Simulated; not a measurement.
# Two runs on YbN

System: YbN (P4/nmm, 4 atoms in the cell).
Method of run 1: DFT PBE, scalar-relativistic, plane waves, PAW, spin-polarised.

The structure was built on a prototype by a generator; it need not be a known phase. Text and figures count atoms from 1; the logs count them from 0 in places.

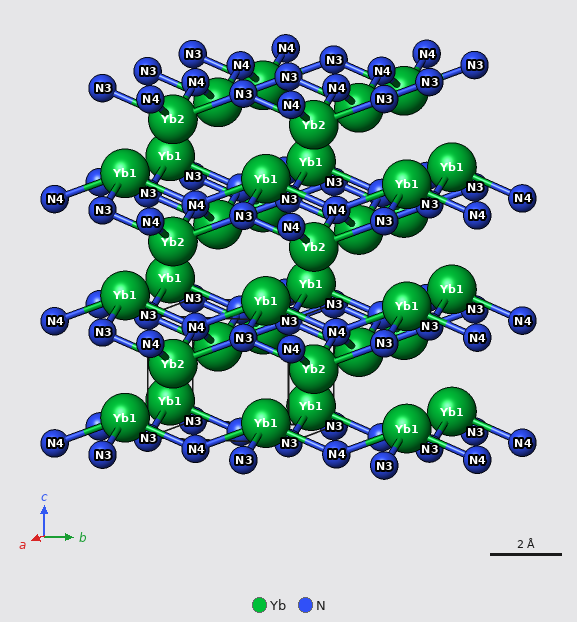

The structure (ball-and-stick view of the cell of the calculation, repeated 2 × 2 × 3, seen slightly off an axis; bonded neighbours outside the cell are drawn too; atoms are numbered from 1 in the order of the input). An atom can appear more than once, as a periodic image. Near neighbours in the periodic cell (some may lie outside the picture): Yb has 4 N at 2.25 Å; N has 4 Yb at 2.25 Å.

The input, run 1:
```yaml
crystal:
  lattice:
    - [4.202911877, 0.0, 0.0]
    - [0.0, 4.202911877, 0.0]
    - [0.0, 0.0, 3.4967330837]
  atoms:
    - { symbol: Yb, position: [0.5, 0.0, 0.2331667586], spin: 0.5 }
    - { symbol: Yb, position: [0.0, 0.5, 0.7668332414], spin: 0.5 }
    - { symbol: "N", position: [0.0, 0.0, 0.0] }
    - { symbol: "N", position: [0.5, 0.5, 0.0] }
basis:
  ecutwfc: 420
  ecutrho_ratio: 4
kpoints:
  mp_grid: { grid: [8, 8, 10] }
hamiltonian:
  xc: pbe
scf:
  occupations: { method: gaussian, width: 0.05 }
output:
  forces: true
  stress: true
  eigenvalues: true
  populations: true
magnetization:
  spin_polarized: true
```

Command:
```bash
dft run input.yaml --threads 2 --pin off --max-ram 2662MiB --backend cpu --events-out ev --progress --plain --runs-dir out
```

Hardware: 2 threads of Arm Neoverse V2, 24 GiB of memory available, shared host.

Output, shortened to warnings, some set-up lines, iterations and results (run 1):
```
WARN: the starting moments were not kept: the SCF closed with an absolute magnetisation of 2.0e-5 μB, where they sum to 1 μB in size (2 sites). That is at most 0.1 of that sum. Measured as dr2_m measures the in/out step, that magnetisation stands 3.5e-10 eV from none, at or under the dr2_threshold of 1.0e-7 eV: it is no larger than a step whose dr2_m would equal this threshold. The system may …
Basis set: ecut = 420 eV, 1207 PW (Γ), exchange–correlation on 60×60×48 points (8 copies of the dense FFT grid, shifted against one another)
Symmetry: 16 space group operations
k-points: 90 of 640
Initial density: superposition of atomic densities (chi_scale 0.1, normalization cell)
[...]
SCF iter   1: F=—  HF=-28365.163339 eV  |F-HF|=—  |Δ(HF+E_count)|=         —  Δρ=8.69e-2 (↑8.69e-2 ↓8.54e-2)  dr2=2.54e1  dr2_m=4.91e-2  M=1.236 μB ∫|m|=1.236 μB  β_m=0.30  …
SCF iter   2: F=—  HF=-28362.709027 eV  |F-HF|=—  |Δ(HF+E_count)|=    2.45e0  Δρ=4.79e-2 (↑4.79e-2 ↓3.70e-2)  dr2=6.57e0  dr2_m=2.07e-1  M=0.562 μB ∫|m|=0.567 μB  β_m=0.38  …
SCF iter   3: F=—  HF=-28361.490597 eV  |F-HF|=—  |Δ(HF+E_count)|=    1.22e0  Δρ=3.48e-2 (↑3.48e-2 ↓1.88e-2)  dr2=1.72e0  dr2_m=1.60e-1  M=0.338 μB ∫|m|=0.350 μB  β_m=0.44  …
SCF iter   4: F=—  HF=-28361.239761 eV  |F-HF|=—  |Δ(HF+E_count)|=   2.51e-1  Δρ=1.71e-2 (↑1.48e-2 ↓1.71e-2)  dr2=3.14e-1  dr2_m=5.88e-2  M=0.180 μB ∫|m|=0.194 μB  β_m=0.53  …
SCF iter   5: F=—  HF=-28361.142709 eV  |F-HF|=—  |Δ(HF+E_count)|=   9.71e-2  Δρ=7.08e-3 (↑4.82e-3 ↓7.08e-3)  dr2=6.61e-2  dr2_m=9.82e-3  M=0.108 μB ∫|m|=0.119 μB  β_m=0.60  …
[... 6 lines ...]
SCF iter  12: F=—  HF=-28361.151808 eV  |F-HF|=—  |Δ(HF+E_count)|=   3.20e-8  Δρ=1.89e-5 (↑1.89e-5 ↓6.84e-6)  dr2=3.92e-7  dr2_m=3.09e-8  M=0.000 μB ∫|m|=0.000 μB  β_m=0.94  …
SCF iter  13: F=—  HF=-28361.151808 eV  |F-HF|=—  |Δ(HF+E_count)|=   1.39e-7  Δρ=5.55e-6 (↑3.91e-6 ↓5.55e-6)  dr2=3.02e-8  dr2_m=9.44e-10  M=0.000 μB ∫|m|=0.000 μB  β_m=0.96  …
SCF iter  14: F=—  HF=-28361.151808 eV  |F-HF|=—  |Δ(HF+E_count)|=   4.39e-8  Δρ=2.73e-6 (↑1.87e-6 ↓2.73e-6)  dr2=1.21e-8  dr2_m=1.44e-10  M=0.000 μB ∫|m|=0.000 μB  β_m=0.96  …
SCF iter  15: F=-28361.151808 eV  HF=-28361.151808 eV  |F-HF|=7.58e-8  |Δ(HF+E_count)|=   2.27e-8  Δρ=5.38e-6 (↑4.94e-6 ↓5.38e-6)  dr2=6.60e-8  dr2_m=3.26e-11  M=0.000 μB …
SCF 1 converged in 15 iterations: F = -28361.151808 eV  dr2 = 6.60e-8
WARN: the starting moments were not kept: the SCF closed with an absolute magnetisation of 2.0e-5 μB, where they sum to 1 μB in size (2 sites). That is at most 0.1 of that sum. Measured as dr2_m measures the in/out step, that magnetisation stands 3.5e-10 eV from none, at or under the dr2_threshold …
SCF converged after 15 iterations
Magnetization: 0.0000 μB (29.0000 up, 29.0000 down)
Absolute magnetization: 0.0000 μB (∫|ρ↑−ρ↓|, with the PAW one-centre terms)
Spin contamination: 0.0000 ħ² per cell (⟨S²⟩ above its minimum at these occupations)
Per-site moments (μB) at R_I (Å): [(8.513323065187259e-6, 0.9298071075340821), (8.513323065179517e-6, 0.9298071075340821), (1.0888791983446418e-6, 0.9298071075340821), (1.0888791983866178e-6, 0.9298071075340821)]
Free energy (F): -28361.151808 eV
Harris-Foulkes:  -28361.151808 eV  (|F-HF|=7.58e-8)
Internal energy: -28361.146319 eV  (E = F + TS)
E sigma→0 (E₀):  -28361.149063 eV
Entropy (-TS):   -0.005489 eV (-1.372 meV/atom)
Fermi energy:    13.922483 eV
--- Per-component energies (eV) ---
  E_band       = 235.463619
  E_kinetic    = 994.871642
  E_local      = -11415.913058  (includes V_loc(G=0)·N_el)
  E_nonlocal   = 1133.498729
  E_hartree    = 4925.955153
  E_xc         = -460.107928
  E_vxc        = -576.981507  (∫ρ·V_xc dr)
[...]
```

For run 2 the input was changed thus:
```diff
-    - { symbol: Yb, position: [0.5, 0.0, 0.2331667586], spin: 0.5 }
-    - { symbol: Yb, position: [0.0, 0.5, 0.7668332414], spin: 0.5 }
+    - { symbol: Yb, position: [0.5, 0.0, 0.2331667586], spin: 1.0 }
+    - { symbol: Yb, position: [0.0, 0.5, 0.7668332414], spin: 1.0 }
-  ecutrho_ratio: 4
+  ecutrho_ratio: 2
+  max_iter: 60
-  eigenvalues: true
-  populations: true
```

Predict how the results change.

With the same functional and potentials, run 2 lies 0.8 meV per atom lower (other lines of the input change too). The number of SCF iterations is the same.

Output, shortened to warnings, some set-up lines, iterations and results (run 2):
```
Warning: basis.ecutrho_ratio = 2 (ecutrho = 840 eV) is below the records' recommended 1680 eV
Warning: where an SCF of this run starts from atoms to list the orders of its open shells, Yb (sites 0, 1, from 0) starts with 0.44 μB on its 4f shell and 0.44 μB on its 5d shell, in the place of the 1.00 μB that the deck gives it: its open shells can hold no more by Hund's first rule. To start from spheres of the given moment, type scf.initial_density.shell_occupations: []
WARN: the starting moments were not kept: the SCF closed with an absolute magnetisation of 2.5e-5 μB, where they sum to 2 μB in size (2 sites). That is at most 0.1 of that sum. Measured as dr2_m measures the in/out step, that magnetisation stands 4.3e-10 eV from none, at or under the dr2_threshold of 1.0e-7 eV: it is no larger than a step whose dr2_m would equal this threshold. The system may …
Basis set: ecut = 420 eV, 1207 PW (Γ), exchange–correlation on 48×48×40 points (8 copies of the dense FFT grid, shifted against one another)
Symmetry: 16 space group operations
k-points: 90 of 640
Initial density: superposition of atomic densities (chi_scale 0.1, normalization cell)
[...]
SCF iter   1: F=—  HF=-28365.105996 eV  |F-HF|=—  |Δ(HF+E_count)|=         —  Δρ=8.83e-2 (↑8.63e-2 ↓8.83e-2)  dr2=2.56e1  dr2_m=1.20e-1  M=1.468 μB ∫|m|=1.468 μB  β_m=0.30  …
SCF iter   2: F=—  HF=-28362.674361 eV  |F-HF|=—  |Δ(HF+E_count)|=    2.43e0  Δρ=4.74e-2 (↑4.74e-2 ↓3.71e-2)  dr2=6.57e0  dr2_m=2.00e-1  M=0.710 μB ∫|m|=0.710 μB  β_m=0.37  …
SCF iter   3: F=—  HF=-28361.486701 eV  |F-HF|=—  |Δ(HF+E_count)|=    1.19e0  Δρ=3.55e-2 (↑3.55e-2 ↓1.97e-2)  dr2=1.75e0  dr2_m=1.83e-1  M=0.433 μB ∫|m|=0.433 μB  β_m=0.45  …
SCF iter   4: F=—  HF=-28361.249377 eV  |F-HF|=—  |Δ(HF+E_count)|=   2.37e-1  Δρ=1.89e-2 (↑1.57e-2 ↓1.89e-2)  dr2=3.18e-1  dr2_m=8.32e-2  M=0.213 μB ∫|m|=0.215 μB  β_m=0.53  …
SCF iter   5: F=—  HF=-28361.143842 eV  |F-HF|=—  |Δ(HF+E_count)|=   1.06e-1  Δρ=7.73e-3 (↑4.81e-3 ↓7.73e-3)  dr2=6.03e-2  dr2_m=1.31e-2  M=0.113 μB ∫|m|=0.121 μB  β_m=0.63  …
[... 6 lines ...]
SCF iter  12: F=—  HF=-28361.154976 eV  |F-HF|=—  |Δ(HF+E_count)|=   3.78e-7  Δρ=1.88e-5 (↑1.88e-5 ↓7.94e-6)  dr2=4.43e-7  dr2_m=2.84e-8  M=0.000 μB ∫|m|=0.000 μB  β_m=0.92  …
SCF iter  13: F=—  HF=-28361.154976 eV  |F-HF|=—  |Δ(HF+E_count)|=   1.84e-7  Δρ=5.44e-6 (↑4.01e-6 ↓5.44e-6)  dr2=2.91e-8  dr2_m=8.59e-10  M=0.000 μB ∫|m|=0.000 μB  β_m=0.93  …
SCF iter  14: F=—  HF=-28361.154976 eV  |F-HF|=—  |Δ(HF+E_count)|=   7.57e-8  Δρ=3.69e-6 (↑2.56e-6 ↓3.69e-6)  dr2=2.36e-8  dr2_m=2.12e-10  M=0.000 μB ∫|m|=0.000 μB  β_m=0.94  …
SCF iter  15: F=-28361.154976 eV  HF=-28361.154976 eV  |F-HF|=2.83e-8  |Δ(HF+E_count)|=   2.94e-8  Δρ=3.55e-6 (↑3.20e-6 ↓3.55e-6)  dr2=3.05e-8  dr2_m=3.46e-11  M=0.000 μB …
SCF 1 converged in 15 iterations: F = -28361.154976 eV  dr2 = 3.05e-8
WARN: the starting moments were not kept: the SCF closed with an absolute magnetisation of 2.5e-5 μB, where they sum to 2 μB in size (2 sites). That is at most 0.1 of that sum. Measured as dr2_m measures the in/out step, that magnetisation stands 4.3e-10 eV from none, at or under the dr2_threshold …
SCF converged after 15 iterations
Magnetization: 0.0000 μB (29.0000 up, 29.0000 down)
Absolute magnetization: 0.0000 μB (∫|ρ↑−ρ↓|, with the PAW one-centre terms)
Spin contamination: 0.0000 ħ² per cell (⟨S²⟩ above its minimum at these occupations)
Per-site moments (μB) at R_I (Å): [(9.282731547166289e-6, 0.9298071075340821), (9.282731547184663e-6, 0.9298071075340821), (2.6125489350808228e-6, 0.9298071075340821), (2.612548934980247e-6, 0.9298071075340821)]
Free energy (F): -28361.154976 eV
Harris-Foulkes:  -28361.154976 eV  (|F-HF|=2.83e-8)
Internal energy: -28361.149488 eV  (E = F + TS)
E sigma→0 (E₀):  -28361.152232 eV
Entropy (-TS):   -0.005488 eV (-1.372 meV/atom)
Fermi energy:    13.922844 eV
--- Per-component energies (eV) ---
  E_band       = 235.480706
  E_kinetic    = 994.874333
  E_local      = -11415.924800  (includes V_loc(G=0)·N_el)
  E_nonlocal   = 1133.496089
  E_hartree    = 4925.954230
  E_xc         = -460.108732
  E_vxc        = -576.982133  (∫ρ·V_xc dr)
[...]
```

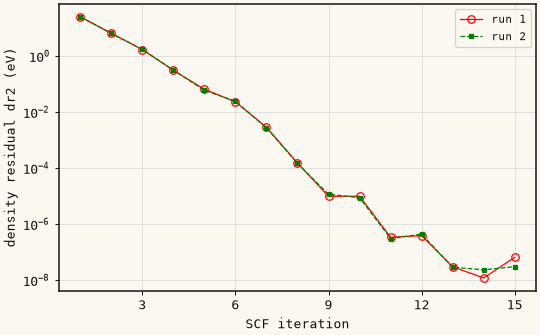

Convergence of the two runs: density residual dr2 against the SCF iteration. Run 1 takes 15 iterations in all, and run 2 takes 15.

The two runs side by side:

```tsv
quantity	run 1	run 2
outcome	converged	converged
free energy per atom (eV)	−7090.2880	−7090.2887
energy per atom, smearing taken to zero (eV)	−7090.2873	−7090.2881
gap on the mesh (eV)	0.00	–
net moment of the cell (μB)	0.00	0.00
absolute moment of the cell (μB)	0.00	0.00
pressure (GPa)	0.00	0.10
largest force (eV/Å)	0.004	0.004
SCF iterations	15	15
irreducible k-points	90	90
plane waves at Γ	1207	1207
wall time (shared host)	21 s	29 s
```

For run 1: Warnings: starting moments were lost or changed. For run 2: This input holds a deliberate fault: a density cutoff below the usual four times the waves' (`basis.ecutrho_ratio`). It hardly changed the energy here: the run converged to that of the sound run within 1 meV per atom. Warnings: the cutoff is below the recommended one; starting moments were lost or changed.
